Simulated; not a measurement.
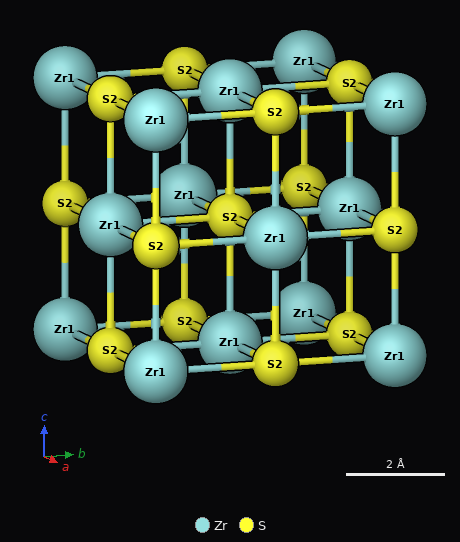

Fig. 1: The input geometry of run A (ball-and-stick view of the cell 4 times as large as that of the calculation, set on its symmetry axes, seen slightly off an axis; atoms are numbered from 1 in the order of the input). Near neighbours in the crystal (not all of them lie inside the picture): Zr has 6 S at 2.62 Å; S has 6 Zr at 2.62 Å.

**What a change does: band-structure calculation on ZrS**

System: ZrS (2 atoms in the cell).
Method of run A: DFT, r2SCAN, plane waves, PAW, no spin polarisation.

Text and figures count atoms from 1; the logs count them from 0 in places.

**Input file, run A**
```yaml
crystal:
  lattice:
    - [0.0, 2.625, 2.625]
    - [2.625, 0.0, 2.625]
    - [2.625, 2.625, 0.0]
  atoms:
    - { symbol: Zr, position: [0.0, 0.0, 0.0] }
    - { symbol: S, position: [0.5, 0.5, 0.5] }
kpoints:
  mp_grid: { grid: [9, 9, 9] }
  band_path:
    path:
      - [0.0, 0.0, 0.0]
      - [0.5, 0.0, 0.5]
      - [0.625, 0.25, 0.625]
      - [0.375, 0.375, 0.75]
      - [0.0, 0.0, 0.0]
      - [0.5, 0.5, 0.5]
      - [0.5, 0.25, 0.75]
      - [0.5, 0.0, 0.5]
    npoints: 6
scf:
  occupations: { method: fermi_dirac, width: 0.03 }
  mixing: { preconditioner: kerker }
hamiltonian:
  xc: r2scan
  pseudopotentials: { kind: paw }
output:
  forces: true
  stress: true
  eigenvalues: true
  populations: true
  write_density: true
  write_potential: true
  elf: true
  volumetric_format: npy
```

Command:
```bash
dft run input.yaml --threads 1 --pin off --max-ram 2048MiB --backend cpu --events-out ev --progress --plain --runs-dir out
```

Hardware: 1 thread of Arm Neoverse V1, 24 GiB of memory available, shared host.

**Output, shortened to warnings, some set-up lines, iterations and results (run A)**
```
Basis set: ecut = 500 eV, 941 PW (Γ), exchange–correlation on 120×120×120 points (64 copies of the dense FFT grid, shifted against one another)
Symmetry: 48 space group operations
k-points: 35 of 729
Initial density: superposition of atomic densities (neutral atoms: chi_scale 0, normalization atom), corrected by the library's trained network
[...]
SCF iter   1: F=—  HF=-5103.903564 eV  |F-HF|=—  |Δ(HF+E_count)|=         —  Δρ=7.54e-3  dr2=1.90e-2  dr2_τ=1.64e-2  ethr=1.77e-3  ⟨swp⟩=5.9  Hψ=6132  notcnv=0  defer=8
SCF iter   2: F=—  HF=-5103.969417 eV  |F-HF|=—  |Δ(HF+E_count)|=   6.59e-2  Δρ=4.99e-3  dr2=8.40e-3  dr2_τ=1.87e-4  ethr=1.06e-4  ⟨swp⟩=2.1  Hψ=1258  notcnv=0  defer=80
SCF iter   3: F=—  HF=-5103.969272 eV  |F-HF|=—  |Δ(HF+E_count)|=   1.45e-4  Δρ=1.14e-3  dr2=5.85e-4  dr2_τ=1.39e-4  ethr=4.66e-5  ⟨swp⟩=2.5  Hψ=989  notcnv=0  defer=80
SCF iter   4: F=—  HF=-5103.969227 eV  |F-HF|=—  |Δ(HF+E_count)|=   4.50e-5  Δρ=3.58e-4  dr2=2.48e-5  dr2_τ=2.00e-6  ethr=3.25e-6  ⟨swp⟩=2.2  Hψ=691  notcnv=0  defer=80
SCF iter   5: F=—  HF=-5103.969245 eV  |F-HF|=—  |Δ(HF+E_count)|=   1.86e-5  Δρ=6.52e-5  dr2=1.05e-6  dr2_τ=5.58e-8  ethr=1.38e-7  ⟨swp⟩=2.1  Hψ=785  notcnv=0  defer=80
SCF iter   6: F=-5103.969247 eV  HF=-5103.969247 eV  |F-HF|=7.10e-8  |Δ(HF+E_count)|=   1.68e-6  Δρ=9.70e-6  dr2=2.91e-8  dr2_τ=1.32e-9  ethr=5.56e-10  ⟨swp⟩=13.1  Hψ=4293  …
SCF 1 converged in 6 iterations: F = -5103.969247 eV  dr2 = 2.91e-8
NSCF: frozen V_eff on 43 k-points
SCF converged after 6 iterations
Free energy (F): -5103.969247 eV
Harris-Foulkes:  -5103.969247 eV  (|F-HF|=7.10e-8)
Internal energy: -5103.965023 eV  (E = F + TS)
E sigma→0 (E₀):  -5103.967135 eV
Entropy (-TS):   -0.004224 eV (-2.112 meV/atom)
Fermi energy:    14.762952 eV
--- Per-component energies (eV) ---
  E_band       = -84.455793
  E_kinetic    = 443.656610
  E_local      = -697.275470  (includes V_loc(G=0)·N_el)
  E_nonlocal   = 107.322067
  E_hartree    = 219.616687
  E_xc         = -249.446492
  E_vxc        = -307.970078  (∫ρ·V_xc dr)
  E_paw        = -3580.584460  (= ΣΔE_a)
  E_vpaw       = -86.076886  (= ΣTr[D̂ρ^β])
  E_aug_tail   = 0.000009  (compensation charges beyond the density's cutoff)
  E_vtau       = 16.656255  (kinetic-family band-sum trace: ∫τ·v_τ [+ j·A + Jᵃ·Aᵃ] dr)
  E_ewald      = -1346.979466
  E_core_change = -0.274508  (= ΣΔE_core)
  E_smearing   = -0.004224  (= −TS)
  E_closure    = 0.000000  (closes the sum)
  Σ components = -5103.969247   (vs F -5103.969247, Δ=0.00e0)
--- Forces (eV/Å), atoms counted from 1 ---
  atom   1  Zr    -0.00000000     0.00000000     0.00000000
  atom   2  S      0.00000000    -0.00000000    -0.00000000
  max |Σ_I F_I| component: 4.60e-30 eV/Å
--- Stress (GPa, compression-positive) ---
       -2.017599       0.000000      -0.000000
        0.000000      -2.017599      -0.000000
        0.000000      -0.000000      -2.017599
  P = ⅓ Tr σ = -2.0176 GPa (-20.176 kbar)
--- Löwdin populations: 2 sites ---
  site symbol       q [e]
     0     Zr     11.6540
     1      S      6.2029
  spilling = 0.007954 (of n_electrons = 18.000000)
```

The input of run B differs as follows (lines with − go, lines with + come):
```diff
-  mixing: { preconditioner: kerker }
-  xc: r2scan
+  xc: pbesol
```

Predict how the results change.

The total energies belong to different methods, so their difference says nothing on which is more stable or more accurate. The pressure goes from −2.02 to −6.52 GPa. The functional changes from r2SCAN to PBEsol. The number of SCF iterations is the same. The default cutoff goes from 500 to 420 eV with the change. The plane waves at Γ go from 941 to 725. On the same kind of shared host run B took about 0.49 times as long.

**Output, shortened to warnings, some set-up lines, iterations and results (run B)**
```
Basis set: ecut = 420 eV, 725 PW (Γ), exchange–correlation on 50×50×50 points (8 copies of the dense FFT grid, shifted against one another)
Symmetry: 48 space group operations
k-points: 35 of 729
Initial density: superposition of atomic densities (neutral atoms: chi_scale 0, normalization atom), corrected by the library's trained network
[...]
SCF iter   1: F=—  HF=-5016.570757 eV  |F-HF|=—  |Δ(HF+E_count)|=         —  Δρ=4.33e-3  dr2=8.02e-3  ethr=1.77e-3  ⟨swp⟩=5.7  Hψ=5676  notcnv=0
SCF iter   2: F=—  HF=-5016.566605 eV  |F-HF|=—  |Δ(HF+E_count)|=   4.15e-3  Δρ=2.04e-3  dr2=1.61e-3  ethr=4.46e-5  ⟨swp⟩=2.7  Hψ=1248  notcnv=0  defer=73
SCF iter   3: F=—  HF=-5016.566330 eV  |F-HF|=—  |Δ(HF+E_count)|=   2.75e-4  Δρ=3.03e-4  dr2=3.13e-5  ethr=8.97e-6  ⟨swp⟩=2.1  Hψ=700  notcnv=0  defer=73
SCF iter   4: F=—  HF=-5016.566342 eV  |F-HF|=—  |Δ(HF+E_count)|=   1.21e-5  Δρ=1.47e-4  dr2=9.36e-6  ethr=1.74e-7  ⟨swp⟩=2.0  Hψ=832  notcnv=0  defer=73
SCF iter   5: F=—  HF=-5016.566339 eV  |F-HF|=—  |Δ(HF+E_count)|=   3.36e-6  Δρ=4.75e-5  dr2=1.03e-6  ethr=5.20e-8  ⟨swp⟩=2.4  Hψ=778  notcnv=0  defer=73
SCF iter   6: F=-5016.566338 eV  HF=-5016.566338 eV  |F-HF|=3.33e-8  |Δ(HF+E_count)|=   3.74e-7  Δρ=1.05e-5  dr2=4.85e-8  ethr=5.56e-10  ⟨swp⟩=8.8  Hψ=3559  notcnv=0
SCF 1 converged in 6 iterations: F = -5016.566338 eV  dr2 = 4.85e-8
NSCF: frozen V_eff on 43 k-points
SCF converged after 6 iterations
Free energy (F): -5016.566338 eV
Harris-Foulkes:  -5016.566338 eV  (|F-HF|=3.33e-8)
Internal energy: -5016.562309 eV  (E = F + TS)
E sigma→0 (E₀):  -5016.564324 eV
Entropy (-TS):   -0.004029 eV (-2.014 meV/atom)
Fermi energy:    14.417988 eV
--- Per-component energies (eV) ---
  E_band       = -74.101763
  E_kinetic    = 443.592999
  E_local      = -699.774585  (includes V_loc(G=0)·N_el)
  E_nonlocal   = 109.491815
  E_hartree    = 219.749721
  E_xc         = -258.542137
  E_vxc        = -280.421974  (∫ρ·V_xc dr)
  E_paw        = -3484.328350  (= ΣΔE_a)
  E_vpaw       = -86.494082  (= ΣTr[D̂ρ^β])
  E_aug_tail   = 0.000025  (compensation charges beyond the density's cutoff)
  E_ewald      = -1346.979466
  E_core_change = 0.227670  (= ΣΔE_core)
  E_smearing   = -0.004029  (= −TS)
  E_closure    = 0.000000  (closes the sum)
  Σ components = -5016.566338   (vs F -5016.566338, Δ=0.00e0)
--- Forces (eV/Å), atoms counted from 1 ---
  atom   1  Zr    -0.00000000     0.00000000    -0.00000000
  atom   2  S      0.00000000    -0.00000000    -0.00000000
  max |Σ_I F_I| component: 4.73e-30 eV/Å
--- Stress (GPa, compression-positive) ---
       -6.515077       0.000000       0.000000
        0.000000      -6.515077       0.000000
        0.000000       0.000000      -6.515077
  P = ⅓ Tr σ = -6.5151 GPa (-65.151 kbar)
--- Löwdin populations: 2 sites ---
  site symbol       q [e]
     0     Zr     11.7216
     1      S      6.1300
  spilling = 0.008241 (of n_electrons = 18.000000)
```

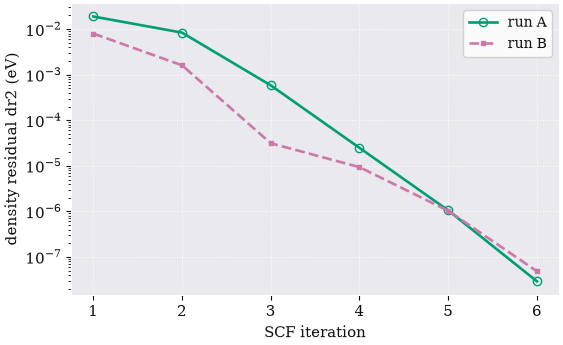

Fig. 2: Convergence of the two runs: density residual dr2 against the SCF iteration. Run A takes 6 iterations in all, and run B takes 6.

**The two runs side by side**

| quantity | run A | run B |
| --- | --- | --- |
| outcome | converged | converged |
| free energy per atom (eV) | −2551.9846 | −2508.2832 |
| energy per atom, smearing taken to zero (eV) | −2551.9836 | −2508.2822 |
| pressure (GPa) | −2.02 | −6.52 |
| largest force (eV/Å) | 0.000 | 0.000 |
| SCF iterations | 6 | 6 |
| irreducible k-points | 35 | 35 |
| plane waves at Γ | 941 | 725 |
| wall time (shared host) | 5.6 s | 2.8 s |

For run B: The cell is under a tension of 6.5 GPa at this level, so it is not at its equilibrium volume.
